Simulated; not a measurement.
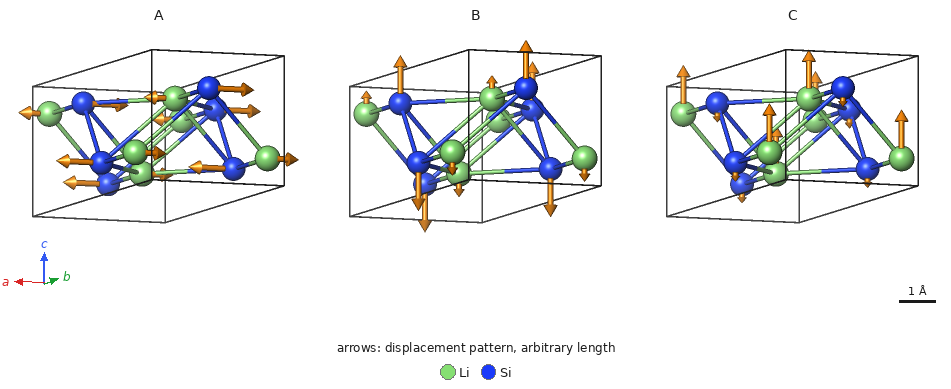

Modes of a crystal of LiSi (a generated structure), space group Cmcm (No. 63), at the zone centre. The orange arrows are the displacements of the atoms (eigenvector over the root of the mass), of arbitrary overall length and sign. Style: ball-and-stick. Shown: the conventional cell (2 times the calculation's cell), from a free direction. Lengths and directions refer to the drawn axes.

Method: DFT PBE, scalar-relativistic, plane waves, PAW.

The frequencies depend somewhat on the k-mesh and the smearing.

**Which are infrared-active and which Raman-active?**

A is B₁g, Raman-active by symmetry (181 cm⁻¹). B is B₃g, Raman-active by symmetry (427 cm⁻¹). C is B₁u, infrared-active by symmetry (266 cm⁻¹). The crystal has a centre of inversion, so no mode is both. In a metal the free carriers screen the infrared response.

The PBE phonon run behind this took 14 min on one thread of Arm Neoverse V2, with a peak memory of 1.2 GiB. The host was shared with other jobs. The program was a development build.
